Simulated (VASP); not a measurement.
# Geometry relaxation, with input and output: CdSe

The run: geometry relaxation of CdSe (Pm-3m, 2 atoms in the cell). Method and program: DFT, plane waves, PAW, settings varied from a PBEsol run (VASP 6.6.1).

The structure was built on a prototype by a generator. The geometry comes from this level: PBE.

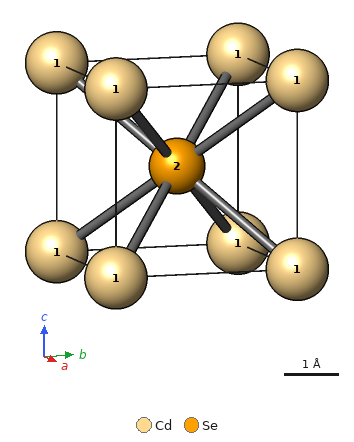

Fig. 1: The structure as given in the input (ball-and-stick view of the cell of the calculation, seen slightly off an axis; atoms are numbered from 1 in the order of the input). Near neighbours in the crystal (not all of them lie inside the picture): Cd has 8 Se at 3.08 Å; Se has 8 Cd at 3.08 Å.

## INCAR
```
ENCUT = 600.000000
SIGMA = 0.020000
EDIFF = 1.00e-07
EDIFFG = -5.00e-03
GGA = PS
PREC = Accurate
ISIF = 3
ISMEAR = -1
NBANDS = 16
NELM = 120
NSW = 40
LASPH = .TRUE.
LCHARG = .FALSE.
LWAVE = .FALSE.
LREAL = .FALSE.
IBRION = 2
POTIM = 0.2
```

## KPOINTS
```
KPOINTS created by Atomic Simulation Environment
0
Gamma
6 6 6
0 0 0
```

## POSCAR
```
Cd Se
 1.0000000000000000
     3.5571112203489168    0.0000000000000000    0.0000000000000000
     0.0000000000000000    3.5571112203489168    0.0000000000000000
     0.0000000000000000    0.0000000000000000    3.5571112203489168
 Cd  Se
   1   1
Cartesian
 -0.0000000000000000 -0.0000000000000000 -0.0000000000000000
  1.7785556101744584  1.7785556101744584  1.7785556101744584
```

Machine: 1 CPU thread, shared host.

Command:
```bash
mpirun -np 1 vasp_std
```

## OSZICAR
```
N       E                     dE             d eps       ncg     rms          rms(c)
DAV:   1     0.108891949101E+03    0.10889E+03   -0.10077E+04   664   0.118E+03
DAV:   2    -0.193811495487E+01   -0.11083E+03   -0.10340E+03   808   0.264E+02
DAV:   3    -0.557239227618E+01   -0.36343E+01   -0.36266E+01   744   0.478E+01
DAV:   4    -0.558223019159E+01   -0.98379E-02   -0.98377E-02   808   0.250E+00
DAV:   5    -0.558226206158E+01   -0.31870E-04   -0.31870E-04   768   0.131E-01    0.456E+00
DAV:   6    -0.506984066334E+01    0.51242E+00   -0.87643E-01   704   0.107E+01    0.414E+00
DAV:   7    -0.506310669663E+01    0.67340E-02   -0.65964E-02   688   0.221E+00    0.213E+00
DAV:   8    -0.505910636709E+01    0.40003E-02   -0.10838E-02   664   0.105E+00    0.281E-01
DAV:   9    -0.505799716498E+01    0.11092E-02   -0.24792E-03   744   0.550E-01    0.103E-01
DAV:  10    -0.505780729899E+01    0.18987E-03   -0.32969E-04   696   0.216E-01    0.422E-02
DAV:  11    -0.505783371057E+01   -0.26412E-04   -0.48227E-05   696   0.515E-02    0.255E-02
DAV:  12    -0.505781007746E+01    0.23633E-04   -0.14645E-05   680   0.304E-02    0.331E-03
DAV:  13    -0.505780991259E+01    0.16487E-06   -0.22249E-06   736   0.949E-03    0.150E-03
DAV:  14    -0.505780991345E+01   -0.86038E-09   -0.59953E-08   448   0.182E-03
   1 F= -.50578099E+01 E0= -.50552773E+01  d E =-.505781E+01
       N       E                     dE             d eps       ncg     rms          rms(c)
DAV:   1    -0.523292379765E+01   -0.17511E+00   -0.27563E+00   704   0.185E+01    0.271E+00
DAV:   2    -0.509495729570E+01    0.13797E+00   -0.27368E-01   696   0.709E+00    0.785E-01
DAV:   3    -0.508258839720E+01    0.12369E-01   -0.32852E-02   760   0.210E+00    0.719E-01
DAV:   4    -0.508165980512E+01    0.92859E-03   -0.19643E-03   656   0.468E-01    0.838E-02
DAV:   5    -0.508158755286E+01    0.72252E-04   -0.14540E-04   728   0.151E-01    0.347E-02
DAV:   6    -0.508158934592E+01   -0.17931E-05   -0.21650E-05   672   0.401E-02    0.172E-02
DAV:   7    -0.508159242586E+01   -0.30799E-05   -0.35692E-06   704   0.195E-02    0.486E-03
DAV:   8    -0.508159254162E+01   -0.11576E-06   -0.29044E-07   664   0.572E-03    0.652E-04
DAV:   9    -0.508159249466E+01    0.46955E-07   -0.63126E-09   352   0.769E-04
   2 F= -.50815925E+01 E0= -.50790419E+01  d E =-.237826E-01
       N       E                     dE             d eps       ncg     rms          rms(c)
DAV:   1    -0.523560972202E+01   -0.15402E+00   -0.26377E+00   712   0.184E+01    0.264E+00
DAV:   2    -0.510345873002E+01    0.13215E+00   -0.26140E-01   704   0.711E+00    0.793E-01
DAV:   3    -0.509132647838E+01    0.12132E-01   -0.30869E-02   768   0.203E+00    0.698E-01
DAV:   4    -0.509048580961E+01    0.84067E-03   -0.24262E-03   672   0.505E-01    0.821E-02
DAV:   5    -0.509039751468E+01    0.88295E-04   -0.13657E-04   664   0.999E-02    0.554E-02
DAV:   6    -0.509039525874E+01    0.22559E-05   -0.22052E-05   696   0.504E-02    0.198E-02
DAV:   7    -0.509039929567E+01   -0.40369E-05   -0.34552E-06   696   0.194E-02    0.476E-03
DAV:   8    -0.509039945557E+01   -0.15991E-06   -0.30658E-07   640   0.560E-03    0.740E-04
DAV:   9    -0.509039941900E+01    0.36571E-07   -0.68454E-09   368   0.700E-04
   3 F= -.50903994E+01 E0= -.50878861E+01  d E =-.325895E-01
       N       E                     dE             d eps       ncg     rms          rms(c)
DAV:   1    -0.509128750541E+01   -0.88805E-03   -0.15591E-02   704   0.144E+00    0.213E-01
DAV:   2    -0.509052031451E+01    0.76719E-03   -0.14883E-03   720   0.521E-01    0.645E-02
DAV:   3    -0.509044818681E+01    0.72128E-04   -0.18464E-04   776   0.168E-01    0.616E-02
DAV:   4    -0.509044459854E+01    0.35883E-05   -0.10300E-05   672   0.332E-02    0.223E-02
DAV:   5    -0.509044356283E+01    0.10357E-05   -0.21873E-06   728   0.186E-02    0.249E-03
DAV:   6    -0.509044377492E+01   -0.21209E-06   -0.40043E-07   672   0.534E-03    0.171E-03
DAV:   7    -0.509044371297E+01    0.61951E-07   -0.98969E-09   336   0.100E-03
   4 F= -.50904437E+01 E0= -.50879351E+01  d E =-.326338E-01
```

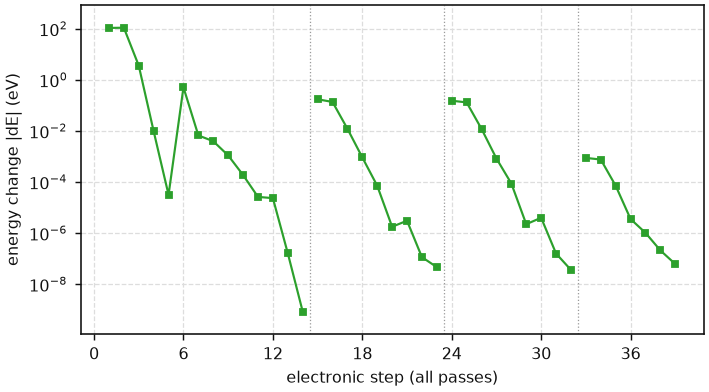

Fig. 2: Convergence of the self-consistent field: energy change |dE| against the electronic step. Each stretch between dotted lines is the SCF of one geometry step of a relaxation. The 4 ionic steps take 7 to 14 electronic steps each. The density is held fixed in the first few steps, and dE rises again when its update begins.

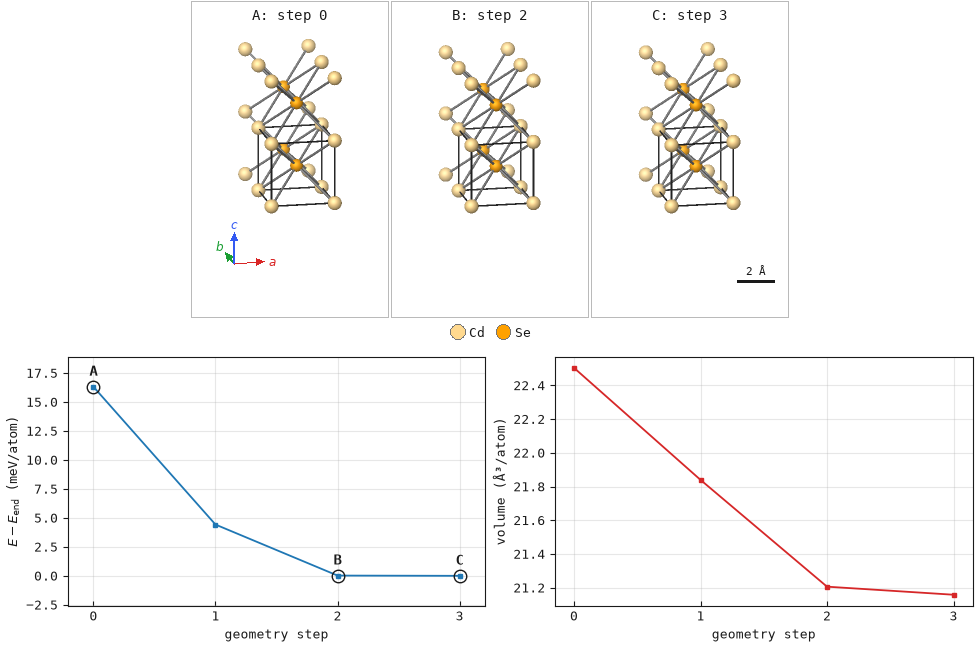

Fig. 3: Frames of the relaxation (ball-and-stick view of the cell of the calculation, repeated 1 × 2 × 2, seen slightly off an axis) above the curves, on which the letters mark them (steps are counted from 0).

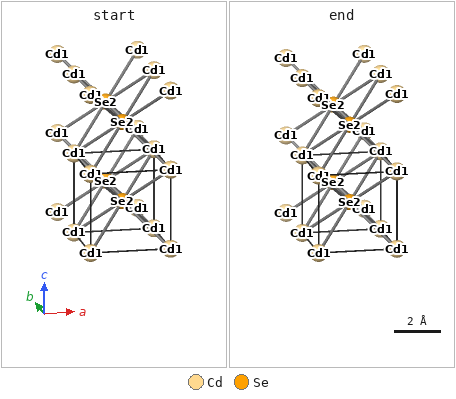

Fig. 4: Before (left) and after (right) the relaxation, at one scale (ball-and-stick view of the cell of the calculation, repeated 1 × 2 × 2, seen slightly off an axis). The atoms keep their places relative to the cell (all moves are under 0.005 Å). The drawn cell changes as follows: a = b = c 3.557 → 3.485 Å (−2.0 %); the volume changes by −6.0 %. Distances before and after: Cd1–Se2 3.081 → 3.018 Å. The space group stays Pm-3m (No. 221). The energy falls by 16.3 meV per atom in 3 geometry steps. All forces vanish by symmetry, so only the cell relaxes. (Atoms are counted from 1 in the order of the input.)

## Parts of OUTCAR
```
k-points           NKPTS =     20   k-points in BZ     NKDIM =     20   number of bands    NBANDS=     16

   NELECT =      18.0000    total number of electrons

   dimension x,y,z NGX =    28 NGY =   28 NGZ =   28
   dimension x,y,z NGXF=    56 NGYF=   56 NGZF=   56

  energy-cutoff  :      600.00
  volume of cell :       42.32
      direct lattice vectors                 reciprocal lattice vectors
     3.484745765 -0.000000000  0.000000000     0.286964980  0.000000000  0.000000000
    -0.000000000  3.484745765  0.000000000     0.000000000  0.286964980  0.000000000
    -0.000000000 -0.000000000  3.484745765    -0.000000000 -0.000000000  0.286964980

 k-points in reciprocal lattice and weights: KPOINTS created by Atomic Simulation Env
   0.00000000  0.00000000  0.00000000       0.005
   0.16666667  0.00000000  0.00000000       0.028
   0.33333333  0.00000000  0.00000000       0.028
   0.50000000  0.00000000  0.00000000       0.014
   0.16666667  0.16666667  0.00000000       0.056
   0.33333333  0.16666667  0.00000000       0.111
   0.50000000  0.16666667  0.00000000       0.056
   0.33333333  0.33333333  0.00000000       0.056
   0.50000000  0.33333333  0.00000000       0.056
   0.50000000  0.50000000  0.00000000       0.014
   0.16666667  0.16666667  0.16666667       0.037
   0.33333333  0.16666667  0.16666667       0.111
   0.50000000  0.16666667  0.16666667       0.056
   0.33333333  0.33333333  0.16666667       0.111
   0.50000000  0.33333333  0.16666667       0.111
   0.50000000  0.50000000  0.16666667       0.028
   0.33333333  0.33333333  0.33333333       0.037
   0.50000000  0.33333333  0.33333333       0.056
   0.50000000  0.50000000  0.33333333       0.028
   0.50000000  0.50000000  0.50000000       0.005

 E-fermi :   3.7430

 k-point     1 :       0.0000    0.0000    0.0000
  band No.  band energies     occupation
      1     -10.3437      2.00000
      2      -5.0926      2.00000
      3      -5.0926      2.00000
      4      -4.5945      2.00000
      5      -4.5945      2.00000
      6      -4.5945      2.00000
      7       2.2032      2.00000
      8       2.3902      2.00000
      9       2.3902      2.00000
     10       2.3902      2.00000
     11       9.7194      0.00000
     12       9.7194      0.00000
     13      14.7354      0.00000
     14      14.7354      0.00000
     15      14.7354      0.00000
     16      18.6234      0.00000

 k-point     2 :       0.1667    0.0000    0.0000
  band No.  band energies     occupation
      1     -10.1375      2.00000
      2      -5.0781      2.00000
      3      -5.0261      2.00000
      4      -4.6607      2.00000
      5      -4.6607      2.00000
      6      -4.5893      2.00000
      7       0.0027      2.00000
      8       2.6839      2.00000
      9       2.6839      2.00000
     10       4.0710      0.00000
     11       9.8750      0.00000
     12      10.5952      0.00000
     13      13.3126      0.00000
     14      13.3126      0.00000
     15      13.7792      0.00000
     16      17.7118      0.00000

 k-point     3 :       0.3333    0.0000    0.0000
  band No.  band energies     occupation
      1      -9.6469      2.00000
      2      -5.0487      2.00000
      3      -4.9600      2.00000
      4      -4.7864      2.00000
      5      -4.7864      2.00000
      6      -4.5790      2.00000
      7      -1.8814      2.00000
      8       3.3618      2.00000
      9       3.3618      2.00000
     10       5.3850      0.00000
     11       9.4726      0.00000
     12      10.2734      0.00000
     13      11.2350      0.00000
     14      11.2350      0.00000
     15      15.4856      0.00000
     16      16.0695      0.00000

 k-point     4 :       0.5000    0.0000    0.0000
  band No.  band energies     occupation
      1      -9.3407      2.00000
      2      -5.0340      2.00000
      3      -5.0126      2.00000
      4      -4.8462      2.00000
      5      -4.8462      2.00000
      6      -4.5738      2.00000
      7      -2.5699      2.00000
      8       3.7749      0.33781
      9       3.7749      0.33781
     10       6.4446      0.00000
     11       7.9332      0.00000
     12      10.3115      0.00000
     13      10.3115      0.00000
     14      10.5504      0.00000
     15      14.5871      0.00000
     16      18.7362      0.00000

 k-point     5 :       0.1667    0.1667    0.0000
  band No.  band energies     occupation
      1      -9.9472      2.00000
      2      -5.0434      2.00000
      3      -4.9681      2.00000
      4      -4.7103      2.00000
      5      -4.6676      2.00000
      6      -4.6319      2.00000
      7      -0.1904      2.00000
      8       1.2926      2.00000
      9       2.9283      2.00000
     10       5.4280      0.00000
     11       9.9305      0.00000
     12      11.1509      0.00000
     13      11.5221      0.00000
     14      12.8486      0.00000
     15      14.5975      0.00000
     16      16.5824      0.00000

 [... the levels of 14 k-points are left out ...]

 k-point    20 :       0.5000    0.5000    0.5000
  band No.  band energies     occupation
      1      -7.9462      2.00000
      2      -5.2654      2.00000
      3      -5.2654      2.00000
      4      -5.2654      2.00000
      5      -4.3945      2.00000
      6      -4.3945      2.00000
      7       1.3943      2.00000
      8       1.3943      2.00000
      9       1.3943      2.00000
     10       4.9158      0.00000
     11       4.9158      0.00000
     12       4.9158      0.00000
     13       5.4981      0.00000
     14      21.1419      0.00000
     15      21.1419      0.00000
     16      21.1419      0.00000

  Total        0.0022942      0.0022942      0.0022942     -0.0000000      0.0000000     -0.0000000
  in kB        0.0868600      0.0868600      0.0868600     -0.0000000      0.0000000     -0.0000000
  external PRESSURE =       0.0868600 kB  Pullay stress =       0.0000000 kB

 POSITION                                       TOTAL-FORCE (eV/Angst)
 -----------------------------------------------------------------------------------
      0.00000      0.00000      0.00000         0.000000      0.000000      0.000000
      1.74237      1.74237      1.74237        -0.000000     -0.000000      0.000000
 -----------------------------------------------------------------------------------
    total drift:                               -0.000000      0.000000     -0.000000

  FREE ENERGIE OF THE ION-ELECTRON SYSTEM (eV)
  ---------------------------------------------------
  free  energy   TOTEN  =        -5.0904437130 eV

  energy  without entropy=       -5.0854265668  energy(sigma->0) =       -5.08793514
```

## CONTCAR
```
Cd Se
   1.00000000000000
     3.4847457654129670   -0.0000000000000000    0.0000000000000000
    -0.0000000000000000    3.4847457654129670    0.0000000000000000
    -0.0000000000000000   -0.0000000000000000    3.4847457654129670
  Cd              Se
     1     1
Direct
     0.0000000000000000    0.0000000000000000    0.0000000000000000
     0.5000000000000000    0.5000000000000000    0.5000000000000000

  0.00000000E+00  0.00000000E+00  0.00000000E+00
  0.00000000E+00  0.00000000E+00  0.00000000E+00
```

## Trajectory as extended XYZ (Å, eV, eV/Å), 4 frames, from step=None to step=None
```
2
Lattice="3.5571 0.0000 0.0000 0.0000 3.5571 0.0000 0.0000 0.0000 3.5571" Properties=species:S:1:pos:R:3:forces:R:3 step=None energy=-5.05781
Cd    0.0000    0.0000    0.0000    0.0000   0.0000   0.0000
Se    1.7786    1.7786    1.7786    0.0000   0.0000   0.0000
2
Lattice="3.5218 -0.0000 0.0000 -0.0000 3.5218 0.0000 -0.0000 -0.0000 3.5218" Properties=species:S:1:pos:R:3:forces:R:3 step=None energy=-5.08159
Cd    0.0000    0.0000    0.0000    0.0000   0.0000   0.0000
Se    1.7609    1.7609    1.7609    0.0000   0.0000   0.0000
2
Lattice="3.4874 -0.0000 0.0000 -0.0000 3.4874 0.0000 -0.0000 -0.0000 3.4874" Properties=species:S:1:pos:R:3:forces:R:3 step=None energy=-5.09040
Cd    0.0000    0.0000    0.0000    0.0000   0.0000   0.0000
Se    1.7437    1.7437    1.7437    0.0000   0.0000   0.0000
2
Lattice="3.4847 -0.0000 0.0000 -0.0000 3.4847 0.0000 -0.0000 -0.0000 3.4847" Properties=species:S:1:pos:R:3:forces:R:3 step=None energy=-5.09044
Cd    0.0000    0.0000    0.0000    0.0000   0.0000   0.0000
Se    1.7424    1.7424    1.7424    0.0000   0.0000   0.0000
```

## Summary

- outcome: converged
- space group (tolerance 0.01 Å): Pm-3m (221)
- electrons treated: 18
- free energy: −5.0904 eV
- Fermi energy: 3.743 eV
- pressure: 0.01 GPa
- final volume: 42.32 Å³
- largest force (length of the vector) at the end: under 0.001 eV/Å
- final cell: a = 3.485 Å, b = 3.485 Å, c = 3.485 Å, α = 90.00°, β = 90.00°, γ = 90.00°
- wall time: 41 s
- peak memory: 0.17 GiB

## Remarks

Settings noted for this run: IBRION = 2; POTIM = 0.2. The volume changed by more than 5 % on the plane waves of the start, so the result carries a basis error; a second relaxation from the end is advised.

Hardware: one MPI rank of Intel Xeon Platinum 8488C. The machine was shared with other jobs.
